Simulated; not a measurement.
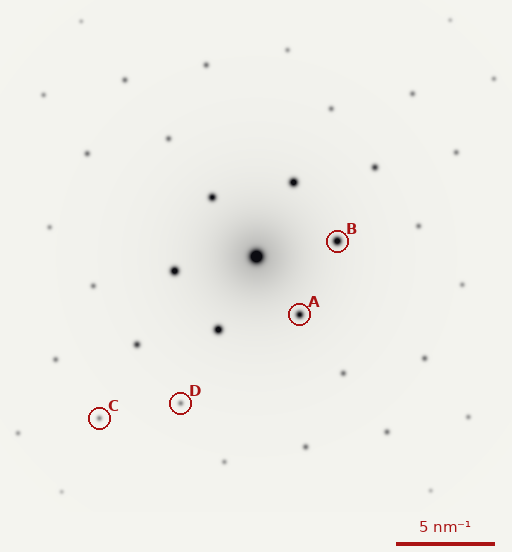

Kinematic zone-axis pattern, calculated for 200 keV electrons with B = 0.8 Å². The zone axis points towards the electron source and the pattern is seen from the source side.

Li, space group P6_3/mmc (No. 194), a = 3.09 Å, c = 5.07 Å (hexagonal axes). Structure: the end point of a relaxation at fixed volume with DFT r2SCAN, scalar-relativistic, plane waves, PAW; the starting structure was generated, so it need not be a known form of this composition.

Spot A is indexed 0 -1 0 and spot B 1 -1 -1.

Give hkl for C, D.

Answer. C = 2A − 3B = -3 1 3 (d = 0.868 Å). D = 2A − 2B = -2 0 2 (d = 1.183 Å).

Give [uvw].

Answer. The cross product of A and B is parallel to [101]; every spot obeys hu + kv + lw = 0.

Timing: the r2SCAN fixed-volume relaxation behind this (2 atoms in its input) took 3.7 s of wall time on 2 threads (processor not recorded). The program was a development build.
